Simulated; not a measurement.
AlGaN₂ (space group R3m, No. 160). Coordinates: the input geometry of an electronic-structure calculation (not necessarily at equilibrium); the starting structure was generated, so it need not be a known form of this composition.

```
Al Ga N
1.0
     3.13545    0.00000    0.00000
    -1.56772    2.71538    0.00000
     0.00000    0.00000   15.36048
Al Ga N
3 3 6
Direct
  0.66667 0.33333 0.33308
  0.33333 0.66667 0.66641
  0.00000 0.00000 0.99974
  0.33333 0.66667 0.16687
  0.00000 0.00000 0.50020
  0.66667 0.33333 0.83354
  0.33333 0.66667 0.29432
  0.00000 0.00000 0.12240
  0.00000 0.00000 0.62766
  0.66667 0.33333 0.45573
  0.66667 0.33333 0.96099
  0.33333 0.66667 0.78906
```

Describe how the polyhedra about Ga are linked (bonds: Ga–N below 2.2 Å).

Ga: GaN4 tetrahedron, sharing corners with six neighbours.

They form layers of corner-sharing tetrahedra parallel to (001). Their corner atoms also have Al as close neighbours (those links are not drawn).

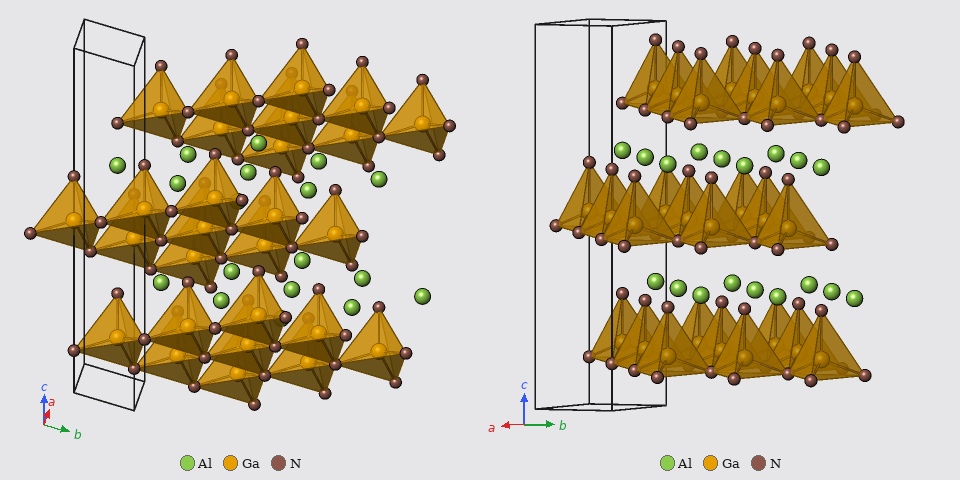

Polyhedra are drawn about Ga (bonds: Ga–N below 2.2 Å); other atoms are plain spheres. Two views of the same piece.

The HSE06 single point behind this (4 atoms in its input) took 17 s of wall time on 4 threads (processor not recorded). Launch command: `dft run input.yaml --threads 4 --pin off --max-ram 3686MiB --backend cpu --events-out ev --progress --plain --runs-dir out`. The program was a development build.
